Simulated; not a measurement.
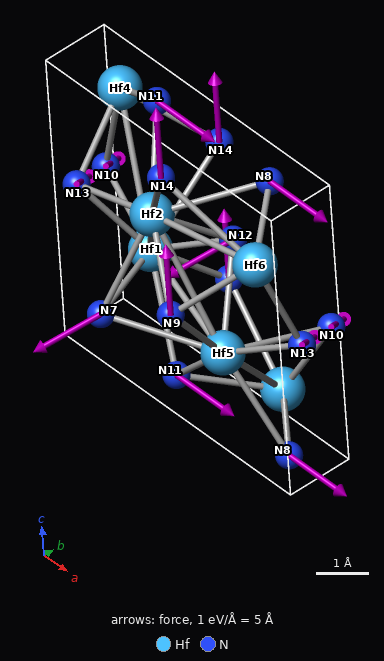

Starting geometry of solid Hf3N4 (a generated structure, set up in I-43d) with the computed forces as purple arrows. The picture is a ball-and-stick view of the cell of the calculation, seen slightly off an axis.

The calculation used DFT, PBE, plane-wave PAW, default files, scalar-relativistic, frozen cores. (plane-wave cutoff 420 eV; k-point mesh 6 × 6 × 6; occupations fermi dirac; smearing width 0.02 eV; no spin polarisation; potentials kind: paw, frozen_core: stored; atoms relaxed in a fixed cell; force threshold 0.02 eV/Å; at most 60 steps)

Question: Is this structure relaxed? If not, where do the atoms go?

Answer: It isn't relaxed: the largest force vector, on N atoms, is 0.30 eV/Å. The atoms end up moving mostly along the starting forces (cosine between the two patterns 1.00). The largest moves, 0.084 Å, are those of N atoms. Hf stays in place. The cell stays as it was. Among the contacts that change: Hf–N 2.484 → 2.541 Å, Hf–N 2.254 → 2.207 Å. Among the angles between lasting bonds that change: Hf–N–Hf 90.3° → 92.8°, Hf–N–Hf 80.1° → 77.9°. The space group stays I-43d (No. 220). The energy falls by 0.101 eV per cell of the calculation in 2 accepted moves (3 points after the start). The largest force component goes from 0.18 to 0.0069 eV/Å. 1 step only repeated the SCF at the same geometry.

Cost: the run behind this (14 atoms in its input) took 17 s (wall time) on 4 threads of AMD EPYC 9R14 (Zen 4), with a peak memory of 0.99 GiB. Command: `dft run input.yaml --threads 4 --pin off --max-ram 8192MiB --backend cpu --events-out ev --progress --plain --runs-dir out`. The host was shared with other jobs. The program was a development build.
